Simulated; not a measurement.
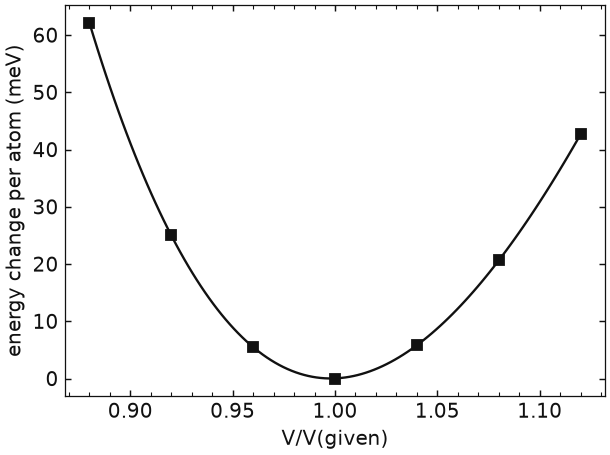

The picture above shows the energy change per atom against V/V(given).

How it was computed, with an electronic-structure code: plane-wave DFT, scalar-relativistic PAW made under PBE with cores redone for the functional, no dispersion; the given relaxed cell is scaled uniformly, energy at zero smearing counts from the unscaled cell, pressure at the given Fermi-Dirac smearing is positive in compression. Level: RPBE, no spin polarisation.

For which of these solids was it computed?
A. Al, Pm-3m (No. 221), 20.6 Å³/atom
B. Na, Fd-3m (No. 227), 58.6 Å³/atom
C. Cd, Fm-3m (No. 225), 24.4 Å³/atom

A, Al: energy change per atom from 0.00 meV to 62.15 meV, V0 20.51 Å³/atom, B0 55.1 GPa. The others give: Na, energy change per atom from 0.00 meV to 7.83 meV, V0 58.56 Å³/atom, B0 2.47 GPa; Cd, energy change per atom from 0.00 meV to 43.49 meV, V0 24.35 Å³/atom, B0 31.3 GPa.

Timing: 21 timed runs behind this (RPBE equation of state) took 0.32 to 1.7 s of wall time each (median 0.71 s), on 2 threads of AMD EPYC 9R14 (Zen 4) or AMD EPYC 9R45 (Zen 5), where recorded. Some hosts were shared with other jobs. The program was a development build.
